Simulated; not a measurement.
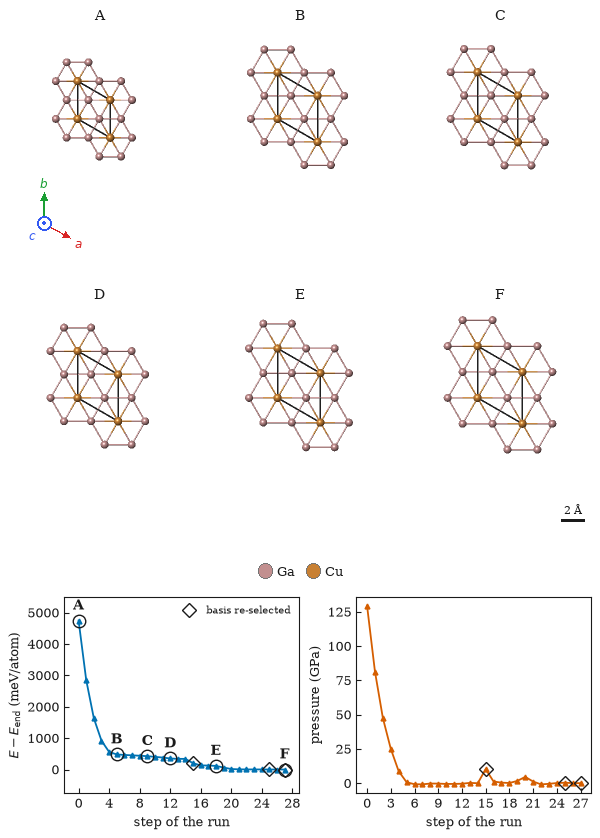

Frames of a relaxation of solid Ga2Cu (a generated structure, set up in P6/mmm) (coarse preliminary run), marked on the history of the run. The picture is a ball-and-stick view of the cell of the calculation, seen along the c axis.

These are results of DFT PBE, scalar-relativistic, plane waves, PAW, not measurements. Set-up: plane-wave cutoff 420 eV; k-point mesh 6 × 6 × 4; occupations gaussian; smearing width 0.1 eV; no spin polarisation; cell and atoms relaxed; force threshold 0.04 eV/Å; at most 70 steps.

### What happens along the run?

After 24 accepted moves (27 points after the start) the energy has fallen by 4748 meV per atom. All forces vanish by symmetry, so only the cell relaxes. Pressure: 129.47 GPa at the start and 0.05 GPa at the end. At 3 points the geometry stayed and the basis and grid were re-selected for the new cell (energy shift of 137 meV per atom at most each time). No atom moves by more than 0.005 Å relative to the cell. The volume changes by −14.7 %, with a = b 3.361 → 4.617 Å (+37.4 %), c 6.018 → 2.720 Å (−54.8 %). Near-neighbour distances that change, for instance: Cu–Cu 6.018 → 2.720 Å, Ga–Ga 6.018 → 2.720 Å, Ga–Ga 1.940 → 2.666 Å, Cu–Ga 1.940 → 2.666 Å. The space group stays P6/mmm (No. 191). Cost: 33 s on 1 thread of AMD EPYC 9R45 96-Core Processor (Zen 5) (shared host), peak memory 0.39 GiB. Energy changes below include the shifts from bases selected anew. From step 0 to 5: volume +41.6 %, energy −4267 meV per atom. From step 5 to 9: volume −19.2 %, energy −55.1 meV per atom. From step 9 to 12: volume −18.8 %, energy −73.1 meV per atom. From step 12 to 18: volume +0.6 %, energy −238 meV per atom. From step 18 to 27: volume −8.6 %, energy −114 meV per atom.
